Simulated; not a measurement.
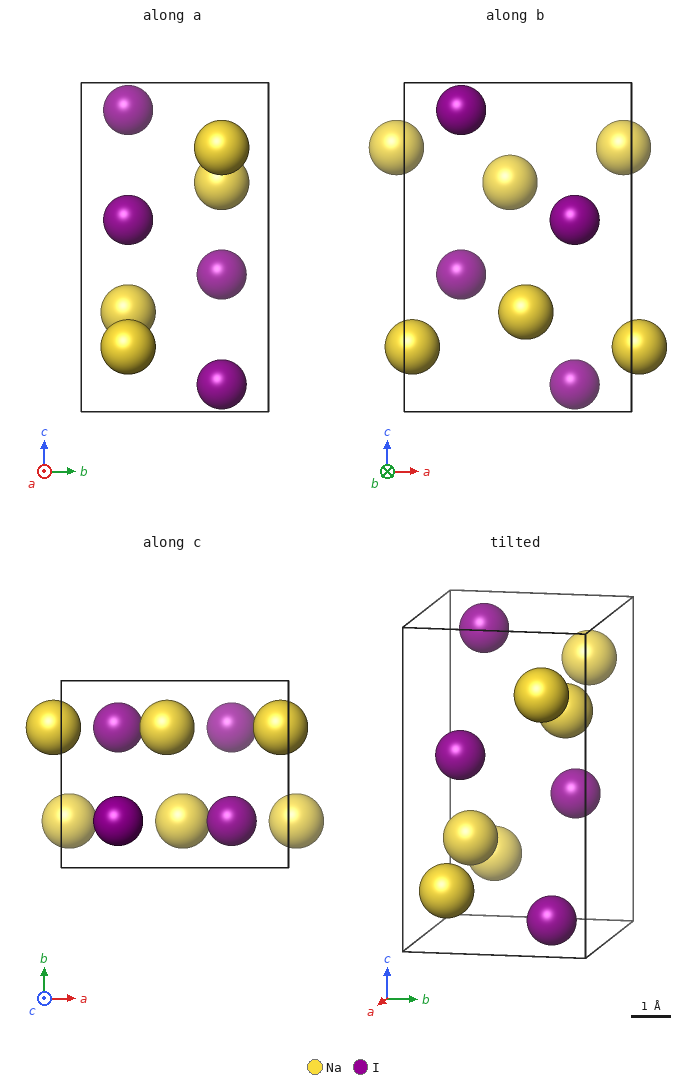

Shown here is a spheres-only view of the crystal, taken along the a axis, along the b axis, along the c axis and slightly off an axis. One conventional unit cell is outlined, and atoms on its boundary appear in each equivalent place.

Lattice parameters: a = 5.904 Å, b = 4.865 Å, c = 8.553 Å, α = 90.00°, β = 90.00°, γ = 90.00°. Put a along x and b in the xy plane.

Put the structure into a POSCAR file, with free fractional coordinates to two decimals.

```
Na I
1.0
     5.904    0.000    0.000
     0.000    4.865    0.000
     0.000    0.000    8.553
Na I
4 4
Direct
  0.04 0.25 0.20
  0.54 0.25 0.30
  0.47 0.75 0.70
  0.96 0.75 0.80
  0.25 0.25 0.92
  0.75 0.25 0.58
  0.25 0.75 0.42
  0.75 0.75 0.08
```

The geometry is that of a generated cell, made by putting these elements into a known structure type (the compound may or may not exist in this form), without relaxation. It was run through an electronic-structure code as a DFT input.

At this level of theory the cell isn't at rest (compressed, at 4 GPa and force components up to 0.9 eV/Å), so its distances can differ from those at equilibrium, the more so the softer the solid.

The run behind this (8 atoms in its input) needed 2.8 min on 4 threads (processor not recorded). The program was a development build.
